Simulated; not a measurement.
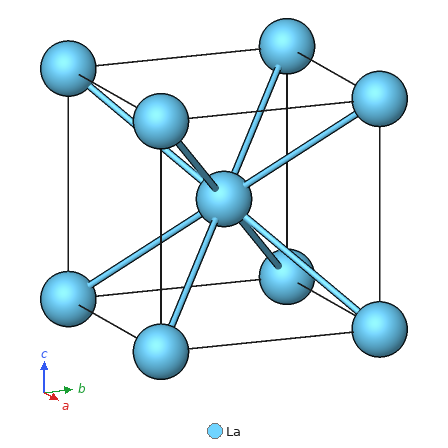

System: La, space group Im-3m (No. 229). The picture shows the conventional cell.

Structure:
```xyz
1
Lattice="-2.0579 2.0579 2.0579 2.0579 -2.0579 2.0579 2.0579 2.0579 -2.0579" Properties=species:S:1:pos:R:3 pbc="T T T"
La    0.0000    0.0000    0.0000
```

One of the inputs:
```
crystal:
  lattice:
    - [-2.0300459415, 2.0300459415, 2.0300459415]
    - [2.0300459415, -2.0300459415, 2.0300459415]
    - [2.0300459415, 2.0300459415, -2.0300459415]
  atoms:
    - { symbol: La, position: [0.0, 0.0, 0.0] }
hamiltonian:
  xc: pbesol
  pseudopotentials:
    kind: paw
    paw:
      La: "pseudopotentials/La.paw"
basis:
  ecutwfc: 420
  fft_grid_basis: typed
kpoints:
  mp_grid: { grid: [12, 12, 12], shift: [0, 0, 0] }
magnetization:
  spin_polarized: false
scf:
  occupations: { method: fermi_dirac, width: 0.1 }
  lower_state_search: "off"
output:
  stress: true
```

How it was computed, with an electronic-structure code: plane-wave DFT, scalar-relativistic PAW made under PBE with cores redone for the functional, no dispersion; the given relaxed cell is scaled uniformly, energy at zero smearing counts from the unscaled cell, pressure at the given Fermi-Dirac smearing is positive in compression. Level: PBEsol, no spin polarisation.

- wave cutoff: 420 eV
- smearing width: 0.1 eV
- k mesh: 12×12×12

V(given) is 34.86 Å³/atom.

Predict the energy change per atom against V/V(given). The V/V(given) takes the values 0.88, 0.92, 0.96, 1.00, 1.04, 1.08, 1.12.

A third-order Birch–Murnaghan fit gives V0 = 34.92 Å³/atom, B0 = 28 GPa. The energy change per atom is 51.80 meV at V/V(given) 0.88 and 37.36 meV at 1.12; the lowest computed point is at V/V(given) 1.00 (0.00 meV).

```
V/V(given)  energy change per atom (meV)
      0.88                         51.80
      0.92                         22.33
      0.96                          5.51
      1.00                          0.00
      1.04                          4.22
      1.08                         16.98
      1.12                         37.36
```

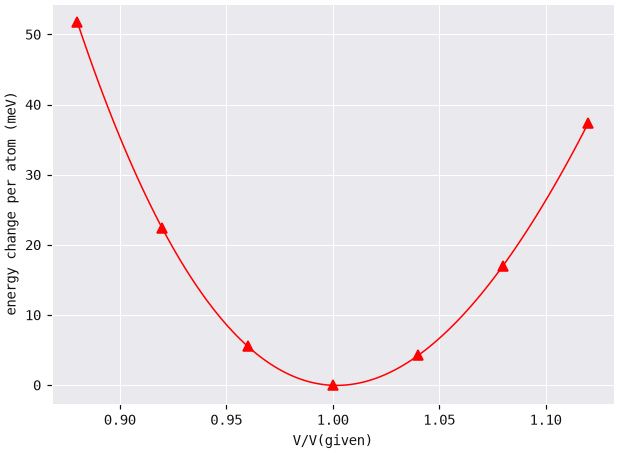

Cost: 7 timed runs behind this (PBEsol equation of state) took 0.9 to 1.5 s of wall time each (median 0.95 s), on 2 threads of Arm Neoverse V1. The hosts were shared, so the times are rough. The program was a development build.
